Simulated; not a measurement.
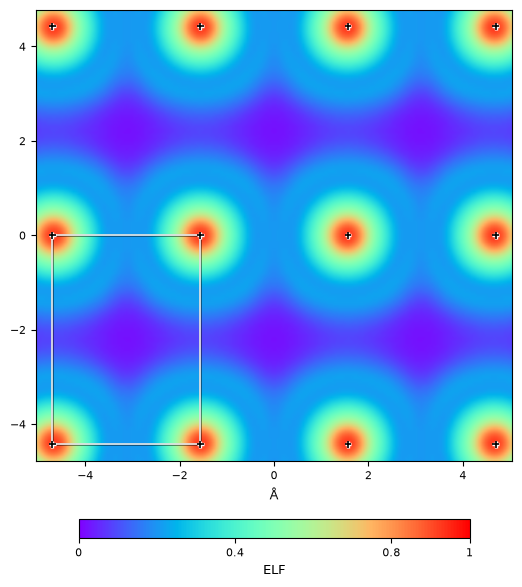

The ELF on a plane through atoms (crosses mark nuclei in the plane).

The calculation used an electronic-structure code, DFT, BLYP, plane waves (420 eV) with PAW, scalar-relativistic.

Candidates:
A. Cd, a = 3.13 Å, b = 3.13 Å, c = 3.13 Å, α = 90.00°, β = 90.00°, γ = 90.00°. Space group Pm-3m; set up as Cd, simple cubic; a generated structure, not necessarily the stable one; a base cell at its own volume.
B. W, a = 2.81 Å, b = 2.81 Å, c = 9.98 Å, α = 90.00°, β = 90.00°, γ = 120.00°. Space group P6₃/mmc; set up as W, dhcp; a generated structure, not necessarily the stable one.

Question: Which candidate gave the map?

Answer: Candidate A: Cd on the (011) plane of the conventional cell, which holds Cd. Cd–Cd (3.13 Å): the ELF is about 0.20 at the midpoint: no localised pair shows between them.

Timing: of two timed runs behind this, the shorter needed 0.95 s of wall time and the longer 5.2 s, on 2 threads (processor not recorded). For example: BLYP equation of state, 0.95 s. The program was a development build.
